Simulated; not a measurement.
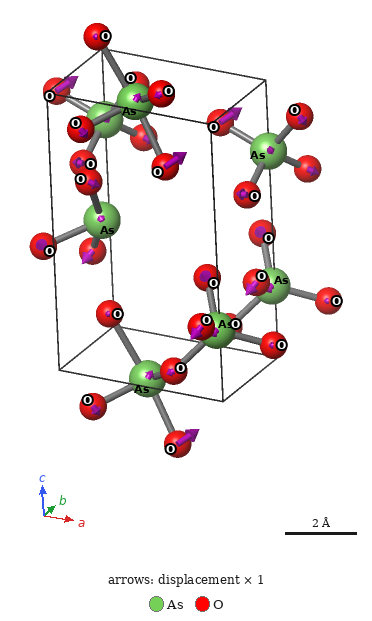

This is a relaxation of a crystal of AsO$_{2}$ (a generated structure, set up in P1) (coarse preliminary run). The starting structure is drawn; purple arrows show the displacements (the part carried along by the change of the cell is left out), at their true length.

The picture is a ball-and-stick view of the cell of the calculation, seen slightly off an axis.

The calculation used DFT PBE, scalar-relativistic, plane waves, PAW. (plane-wave cutoff 420 eV; k-point mesh 4 × 4 × 2; occupations gaussian; smearing width 0.1 eV; no spin polarisation; cell and atoms relaxed; force threshold 0.04 eV/Å; at most 70 steps)

Atoms of which element are displaced furthest, and by how much?

Oxygen: up to 0.82 Å, against 0.33 Å for arsenic.

Describe the change and its energy.

The atom that moves furthest relative to the cell is an O atom (0.82 Å along [2 3 1]). By element the largest moves are O 0.82 Å, As 0.33 Å. Cell: a 4.931 → 4.877 Å (−1.1 %), b 5.154 → 4.855 Å (−5.8 %), c 8.524 → 8.467 Å (−0.7 %), α 97.8° → 103.5°, β 95.9° → 92.0°, γ 90.6° → 97.1°. Volume −9.6 %. Among the contacts that change: As–O 2.009 → 2.381 Å, As–O 2.185 → 1.954 Å, As–O 2.186 → 2.062 Å, As–O 1.670 → 1.724 Å. Bond angles that change, for instance: As–O–As 139.0° → 119.6°, O–As–O 80.2° → 99.4°, As–O–As 147.8° → 132.4°. The space group stays P1 (No. 1). Over 14 accepted moves (19 points after the start) the energy falls by 44.2 meV per atom. Largest force component: 0.6 eV/Å at the start, 0.022 eV/Å at the end. The pressure goes from −1.30 to −0.07 GPa. The line search rejected the trial steps at points 6, 14, 16 of the run, counted from 0. At 2 points the geometry stayed and the basis and grid were re-selected for the new cell (energy shift of 0.8 meV per atom at most each time). The run took 9.6 min on 1 thread of Arm Neoverse V1 (shared host), peak memory 0.51 GiB.
